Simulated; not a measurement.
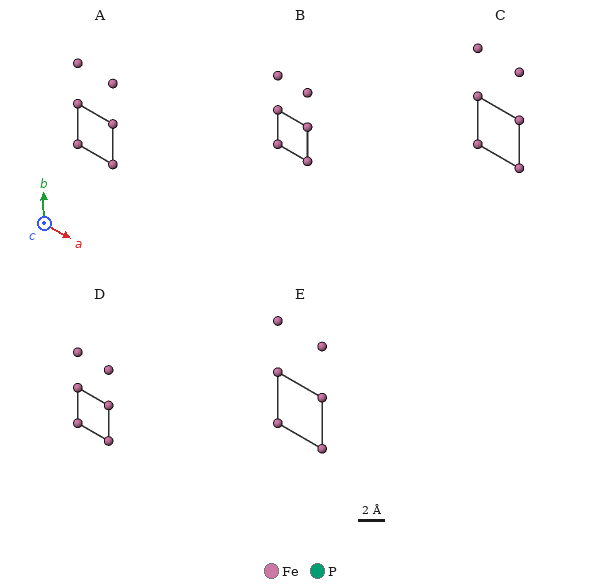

5 geometries from one relaxation of a crystal of FeP (a generated structure, set up in P6/mmm) (coarse preliminary run), in shuffled order. The picture is a ball-and-stick view of the cell of the calculation, repeated 1 × 2 × 1 with one cell outlined, seen along the c axis.

Method: DFT PBE, scalar-relativistic, plane waves, PAW. Set-up: plane-wave cutoff 420 eV; k-point mesh 6 × 6 × 4; occupations gaussian; smearing width 0.1 eV; collinear spin; cell and atoms relaxed; force threshold 0.04 eV/Å; at most 70 steps.

### Put them in the order of the run, from the start to the converged end.

E, C, A, D, B. They are steps 0, 2, 5, 7, 15, at +1169 meV per atom, +717 meV per atom, +260 meV per atom, +36.5 meV per atom relative to the last. Over 13 accepted moves (15 points after the start) the energy falls by 1169 meV per atom. All forces vanish by symmetry, so only the cell relaxes. The pressure goes from 12.45 to 0.02 GPa. At 2 points the geometry stayed and the basis and grid were re-selected for the new cell (energy shift of 2.8 meV per atom at most each time). No atom moves by more than 0.005 Å relative to the cell. Cell: a = b 3.935 → 2.638 Å (−33.0 %), c 3.897 → 4.464 Å (+14.5 %). Volume −48.5 %. Among the contacts that change: Fe–Fe 3.935 → 2.638 Å, P–P 3.935 → 2.638 Å, Fe–P 1.949 → 2.232 Å. The space group stays P6/mmm (No. 191). Cost: 52 s on 1 thread of Arm Neoverse V1, with other jobs on the host, peak memory 0.32 GiB.

Limits of the set-up: the k-point mesh is coarse for a cell with partly filled bands.
